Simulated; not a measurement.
B9N9O: several calculations on one system

### Relaxation

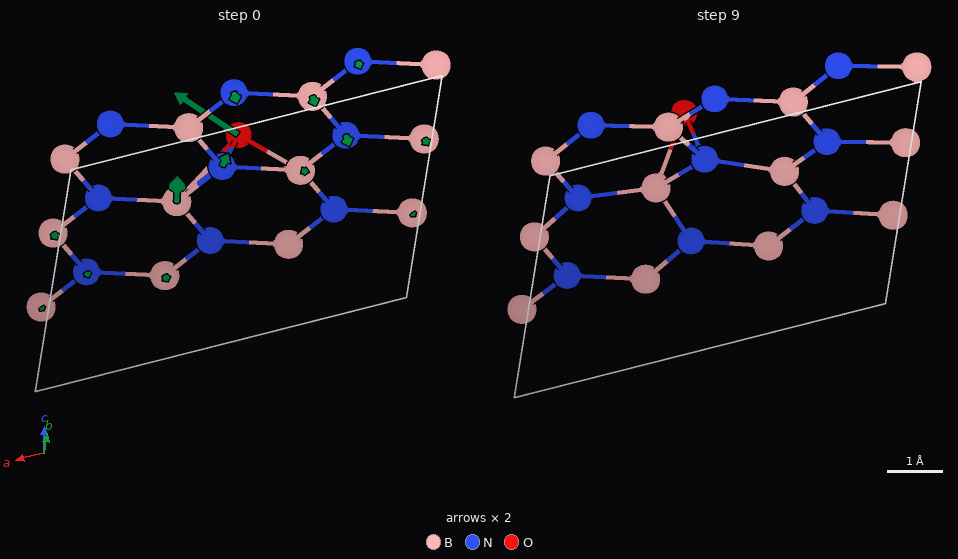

The structure of a slab of composition B9N9O before (left) and after (right) a relaxation, at one scale. The green arrows give the displacements, 2 times their true length.

The picture is a ball-and-stick view of the cell of the calculation, outlined in the plane, without the vacuum (origin shifted), seen from a free direction.

It is O on hBN monolayer, set down by a guess. The run prepares the start of a later molecular dynamics calculation, from a guessed geometry.

All numbers below come from an electronic-structure code, DFT PBE-D3(BJ), scalar-relativistic, plane waves, PAW. (plane-wave cutoff 420 eV; k-point mesh 2 × 2 × 1; occupations fermi dirac; smearing width 0.05 eV; collinear spin; atoms relaxed in a fixed cell; force threshold 0.08 eV/Å; at most 25 steps)

> Describe what moved and what it gained.

The largest move relative to the layer's centre is that of the O atom, 0.74 Å at 62° to the normal (+c side). Largest moves by element: O 0.74 Å, B 0.34 Å, N 0.16 Å. The cell stays as it was. Near-neighbour distances that change, for instance: B–O 1.731 → 2.419 Å, B–O 1.689 → 1.472 Å, B–N 1.449 → 1.569 Å, N–O 1.402 → 1.515 Å. Bond angles that change, for instance: B–N–O 74.7° → 107.3°, N–B–O 87.9° → 117.3°, B–N–O 124.2° → 107.3°. The energy falls by 2.587 eV per cell of the calculation in 8 accepted moves (9 points after the start). The largest force component goes from 6.6 to 0.052 eV/Å. The line search rejected the trial step at point 6 of the run, counted from 0. The program noted that the starting moments weren't kept.

Limits of the set-up: the periodic images lie only 7.5 Å apart, so the values are limited by the cell's size.

### Dynamics

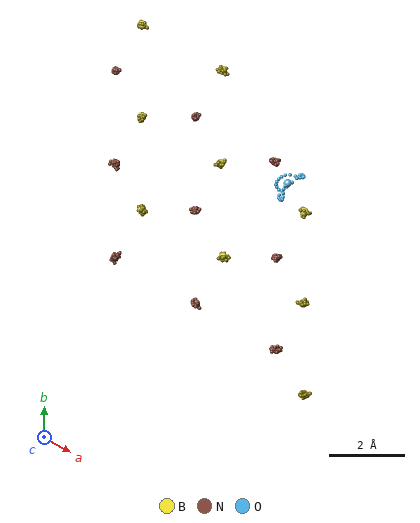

First-principles dynamics of O on hBN monolayer (19 atoms in the cell), 230 fs long. Dots mark each atom's position at evenly spaced times, in the colour of its element; spheres stand at the starting positions. Seen along the c axis in the simulation cell, with the vacuum cut short.

The calculation used DFT PBE-D3(BJ), scalar-relativistic, plane waves, PAW. Run with plane-wave cutoff 420 eV; k-point mesh 2 × 2 × 1; Fermi-Dirac smearing 0.05 eV; spin collinear; constant energy (NVE); velocities drawn for 2400 K; time step 1 fs.

The input:
```yaml
crystal:
  lattice:
    - [7.53, 0.0, 0.0]
    - [-3.765, 6.521171, 0.0]
    - [0.0, 0.0, 11.0]
  atoms:
    - { symbol: B, position: [-0.00157432, 0.00501248, 0.08956488] }
    - { symbol: "N", position: [0.21728586, 0.10703991, 0.08935275] }
    - { symbol: B, position: [-0.00521704, 0.33073946, 0.08393599] }
    - { symbol: "N", position: [0.21738759, 0.43994189, 0.0849563] }
    - { symbol: B, position: [-0.00154562, 0.65886829, 0.12147333] }
    - { symbol: "N", position: [0.21987769, 0.77401637, 0.09211592] }
    - { symbol: B, position: [0.32820869, -0.0063433, 0.08879411] }
    - { symbol: "N", position: [0.55060808, 0.10670506, 0.08283563] }
    - { symbol: B, position: [0.32799362, 0.32935244, 0.08699272] }
    - { symbol: "N", position: [0.55030451, 0.4400484, 0.08933525] }
    - { symbol: B, position: [0.32657943, 0.66254685, 0.0838993] }
    - { symbol: "N", position: [0.54925468, 0.77336878, 0.07885141] }
    - { symbol: B, position: [0.66105214, -0.00373059, 0.0802106] }
    - { symbol: "N", position: [0.88395575, 0.10805701, 0.07886152] }
    - { symbol: B, position: [0.66368347, 0.32911457, 0.08881275] }
    - { symbol: "N", position: [0.88332383, 0.4374374, 0.09217729] }
    - { symbol: B, position: [0.65231931, 0.65891891, 0.08955267] }
    - { symbol: "N", position: [0.87914653, 0.77820238, 0.1034778] }
    - { symbol: O, position: [0.92963201, 0.72770067, 0.22752718] }
magnetization:
  spin_polarized: true
basis:
  ecutwfc: 420.0
kpoints:
  mp_grid: { grid: [2, 2, 1] }
hamiltonian:
  xc: pbe
  dispersion: d3bj
scf:
  occupations: { method: fermi_dirac, width: 0.05 }
  lower_state_search: "off"
md:
  timestep: 1
  n_steps: 230
  ensemble: nve
  temperature: 2400.0
  initial_velocities: maxwell_boltzmann
  seed: 527884
```

Command:
```bash
dft run input.yaml --threads 1 --pin off --max-ram 3072MiB --backend cpu --events-out ev --progress --plain --runs-dir out
```

### Describe the motion.

In the second half of the run the atoms are, in the root-mean-square, this far from where they began (common drift taken out): O 0.35 Å, N 0.24 Å, B 0.19 Å. Against the typical shortest distance between atoms in the first frame, about 1.4 Å these are wide excursions, but the first-neighbour bonds of the start all hold: the network flexes, or its layers or units shift against each other, without breaking. Over the second half the temperature averages 1169 K (spread ±167 K). The first frame carries almost no forces, so kinetic energy first flows into potential energy: the temperature drops from 2400 to 1086 K within 9 fs, and without a thermostat its mean stays below the start. The potential energy in the second half lies on average 152 meV per atom above the first frame. The total energy stays between 0 and 1.5 meV per atom of its start. A straight-line fit has a slope that amounts to −0.11 meV per atom over 230 fs (under 0.1 % of the mean kinetic energy), and the ripple about it is 0.7 % of the kinetic energy's fluctuation. With a drift under 2 % and a ripple under 7 %, the integration is accurate.

Limits of the set-up: the periodic images lie only 7.5 Å apart, so the values are limited by the cell's size.

The run took 14 min on 1 thread of Intel(R) Xeon(R) 6975P-C (Granite Rapids) (shared host), peak memory 0.89 GiB.

### Energy conservation

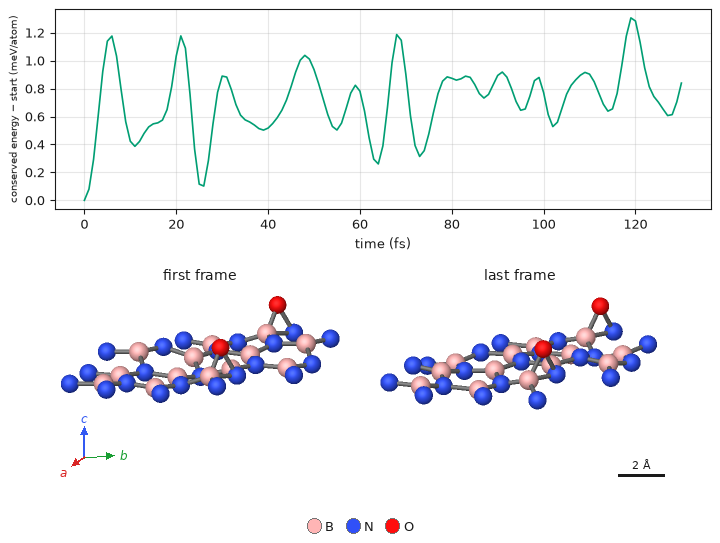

A Born-Oppenheimer molecular dynamics run of O on hBN monolayer (19 atoms in the cell), 130 fs long. It starts from the last geometry of an earlier run, with fresh velocities. Style: ball-and-stick. Shown: the simulation cell, with the vacuum cut short, slightly off an axis. Bonds to atoms that aren't drawn are left out.

Computed with DFT PBE-D3(BJ), scalar-relativistic, plane waves, PAW. Run with plane-wave cutoff 420 eV; k-point mesh 2 × 2 × 1; Fermi-Dirac smearing 0.05 eV; spin collinear; Nosé-Hoover thermostat (NVT); set temperature 2400 K; time step 1 fs; thermostat time 100.0 fs.

Question: Is this trajectory numerically sound?

Answer: The conserved quantity stays between 0 and 1.3 meV per atom of its start. A straight-line fit has a slope that amounts to +0.26 meV per atom over 130 fs (0.1 % of the mean kinetic energy), and the ripple about it is 0.7 % of the kinetic energy's fluctuation. With a drift under 2 % and a ripple under 7 %, the integration is accurate. The mean temperature in the second half is 1957 K (standard deviation 274 K). The potential energy in the second half lies on average 105 meV per atom above the first frame.

Limits of the set-up: the periodic images lie only 7.5 Å apart, so the values are limited by the cell's size.
